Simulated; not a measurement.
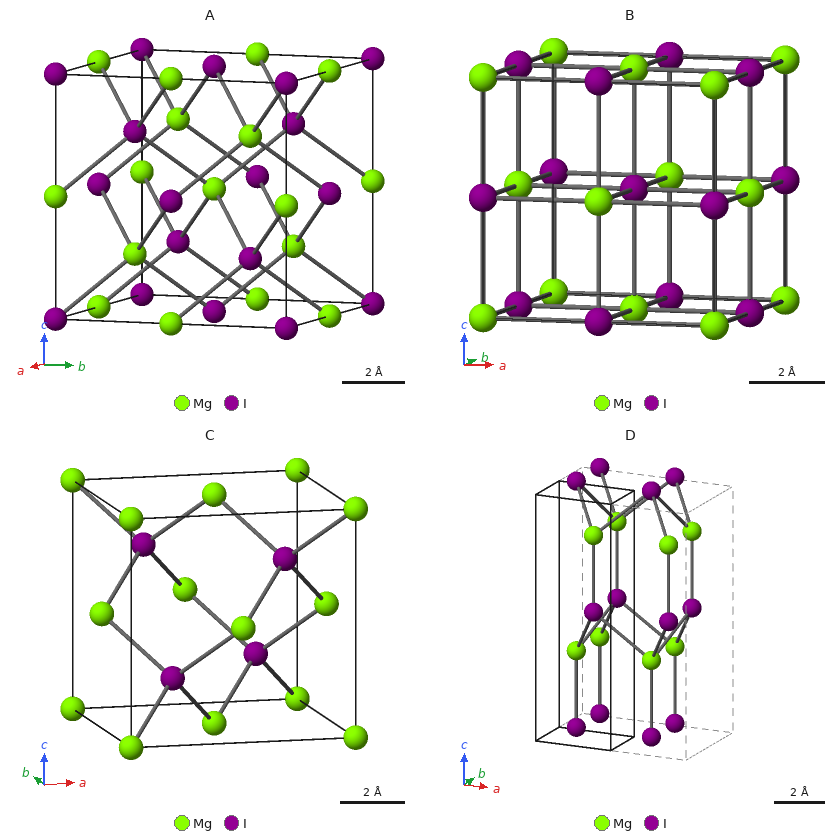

Four structures of MgI, each relaxed to rest (conventional cells in solid outline, small ones repeated, each panel with its own scale). Method: DFT PBE, scalar-relativistic, plane waves, PAW, without spin polarisation.

**What are the structures shown?**

A: 16 atoms a cell on a face-centred cubic lattice, Fd-3m; B: rock salt (NaCl type), Fm-3m; C: zinc blende (sphalerite type), F-43m; D: 4 atoms a cell on a primitive hexagonal lattice, P6_3mc.

**Rank them by energy, lowest first.**

B, then D (+52 meV/atom), C (+146 meV/atom) and A (+385 meV/atom), energies at zero smearing.

**Collect the results in a table.**

| panel | structure | E − E(lowest) (meV/atom) | volume (Å³/atom) | gap (eV) |
| --- | --- | --- | --- | --- |
| B | Fm-3m | 0 | 34.1 | metal |
| D | P6_3mc | 52 | 36.9 | metal |
| C | F-43m | 146 | 47.9 | metal |
| A | Fd-3m | 385 | 33.0 | metal |

Some of these may be structure types tried for this composition rather than known phases, and the most stable form need not be among them. Gaps are taken on the k-mesh, the band path or extra points of each run.

Cost: 4 timed runs behind this (PBE cell relaxation; inputs of 2 to 4 atoms) needed 13 to 84 s of wall time each, on one thread of various Arm Neoverse and Intel Xeon processors. The hosts were shared, so the times are rough. The program was a development build.
